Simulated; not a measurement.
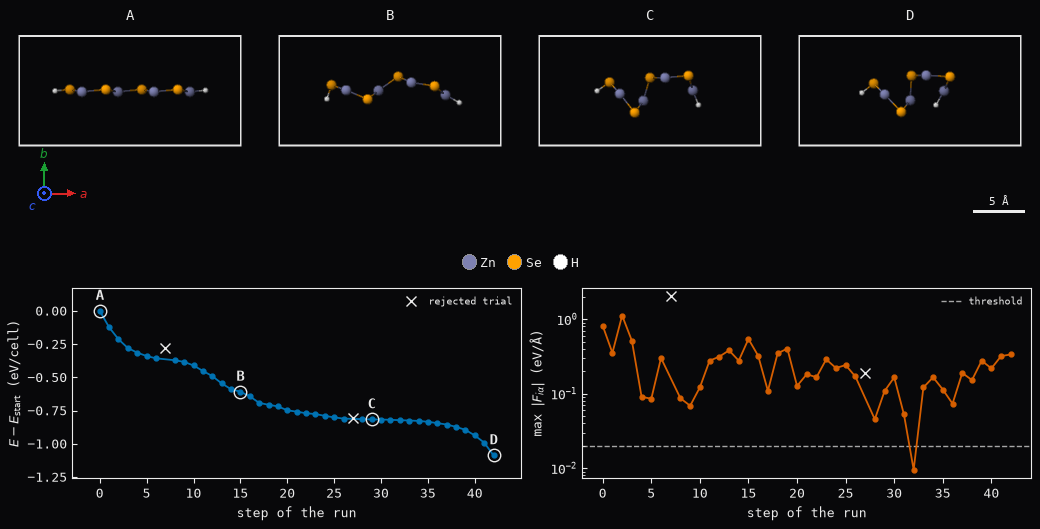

Frames of a relaxation of a wire of composition Zn$_{2}$HSe$_{2}$, marked on the history of the run. Style: ball-and-stick. Shown: the cell of the calculation, with the vacuum cut short, along the c axis.

Case: zigzag ribbon, 4 formula units a period, edges capped with H, edge spins opposed.

Level of theory: DFT PBE, scalar-relativistic, plane waves, PAW.

Input file:
```yaml
crystal:
  lattice:
    - [23.8, 0.0, 0.0]
    - [0.0, 9.5, 0.0]
    - [0.0, 0.0, 4.0891729114]
  atoms:
    - { symbol: Zn, position: [0.299932746, 0.488523845, 0.0] }
    - { symbol: Zn, position: [0.4487280242, 0.488523845, 0.5] }
    - { symbol: Zn, position: [0.5975233024, 0.488523845, 0.0] }
    - { symbol: Zn, position: [0.7463185807, 0.488523845, 0.5], spin: -1.0 }
    - { symbol: Se, position: [0.2503343199, 0.511476155, 0.5], spin: 1.0 }
    - { symbol: Se, position: [0.3991295981, 0.511476155, 0.0] }
    - { symbol: Se, position: [0.5479248764, 0.511476155, 0.5] }
    - { symbol: Se, position: [0.6967201546, 0.511476155, 0.0] }
    - { symbol: H, position: [0.8111686321, 0.503528943, 0.5] }
    - { symbol: H, position: [0.1888313679, 0.4972455137, 0.5] }
basis:
  ecutwfc: 420
kpoints:
  mp_grid: { grid: [1, 1, 13] }
hamiltonian:
  xc: pbe
scf:
  occupations: { method: gaussian, width: 0.05 }
output:
  forces: true
  stress: true
  eigenvalues: true
  populations: true
  write_density: true
  write_potential: true
  elf: true
  volumetric_format: npy
magnetization:
  spin_polarized: true
relax:
  adjacent_minimum: "off"
  f_tol: 0.02
  max_steps: 45
  cell: { fix: [a, b, alpha, beta, gamma], stress_tol: 0.03 }
```

Command:
```bash
dft run input.yaml --threads 4 --pin off --max-ram 11264MiB --backend cpu --events-out ev --progress --plain --runs-dir out
```

What happens along the run?

Answer. The run was cut off at its time limit before the relaxation converged, so the last structure is only a point on the way. After 40 accepted moves (42 points after the start) the energy has fallen by 1.087 eV per cell of the calculation. The largest force component goes from 0.82 to 0.34 eV/Å. The line search rejected the trial steps at points 7, 27 of the run, counted from 0. The largest move relative to the centre of the atoms is that of H9, 5.09 Å. By element the largest moves are H 5.09 Å, Se 2.67 Å, Zn 2.54 Å. Along the periodic axis the drawn cell goes c 4.089 → 3.933 Å (−3.8 %). Among the contacts that change: Zn1–Se5 2.371 → 2.485 Å, Zn2–Se6 2.371 → 2.443 Å, Zn4–H9 1.550 → 1.604 Å, Zn2–Se7 2.371 → 2.416 Å. Among the angles between lasting bonds that change: Zn3–Se8–Zn4 119.2° → 78.2°, Zn1–Se6–Zn2 119.2° → 84.8°, Zn2–Se7–Zn3 119.2° → 92.6°. The program noted that the starting moments weren't kept. From step 0 to 15: H10 moves most (1.42 Å), energy −0.609 eV per cell of the calculation. From step 15 to 29: H9 moves most (2.07 Å), energy −0.208 eV per cell of the calculation. From step 29 to 42: H9 moves most (2.22 Å), energy −0.270 eV per cell of the calculation.

The PBE cell relaxation behind this (10 atoms in its input) was stopped at its time limit after 26 min of wall time on 4 threads of AMD EPYC 7R43 (Zen 3), with a peak memory of 2.3 GiB. The host was shared, and the program was a development build.
